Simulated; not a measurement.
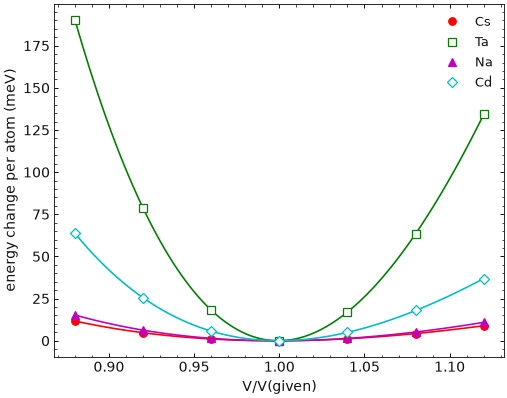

The picture above shows the energy change per atom against V/V(given), with one curve for each element, for Cd, Cs, Na and Ta (all in space group P6/mmm (No. 191)).

How it was computed, with an electronic-structure code: plane-wave DFT, scalar-relativistic PAW made under PBE with cores redone for the functional, no dispersion; the given relaxed cell is scaled uniformly, energy at zero smearing counts from the unscaled cell, pressure at the given Fermi-Dirac smearing is positive in compression. Level: r2SCAN, no spin polarisation.

- wave cutoff: 500 eV
- smearing width: 0.1 eV

Settings that differ: Cs: k mesh 5×5×7; Ta: k mesh 9×9×13; Na: k mesh 7×7×10; Cd: k mesh 8×8×12; V(given) differs: Cs 124.11 Å³/atom, Ta 18.41 Å³/atom, Na 37.96 Å³/atom, Cd 22.37 Å³/atom.

**Order the curves by fitted bulk modulus, smallest first.**

Cs 2, Na 8, Cd 47, Ta 191 GPa.

The computed values:

Cs:
```tsv
V/V(given)	energy change per atom (meV)
0.88	11.70
0.92	4.78
0.96	1.05
1.00	0.00
1.04	1.20
1.08	4.28
1.12	8.93
```

Ta:
```tsv
V/V(given)	energy change per atom (meV)
0.88	190
0.92	79
0.96	18
1.00	0
1.04	17
1.08	63
1.12	134
```

Na:
```tsv
V/V(given)	energy change per atom (meV)
0.88	15.30
0.92	6.30
0.96	1.44
1.00	0.00
1.04	1.41
1.08	5.18
1.12	10.93
```

Cd:
```tsv
V/V(given)	energy change per atom (meV)
0.88	63.76
0.92	25.54
0.96	5.74
1.00	0.00
1.04	4.97
1.08	17.99
1.12	36.88
```

Cost: 28 timed runs behind this (r2SCAN equation of state; inputs of 3 atoms) took 14 to 52 s of wall time each (median 24 s), on one thread of Intel Xeon Platinum 8259CL (Skylake/Cascade Lake). Launch command: `dft run input.yaml --threads 1 --pin off --max-ram 3584MiB --backend cpu --events-out ev --progress --plain --runs-dir out`. The hosts were shared, and the program was a development build.
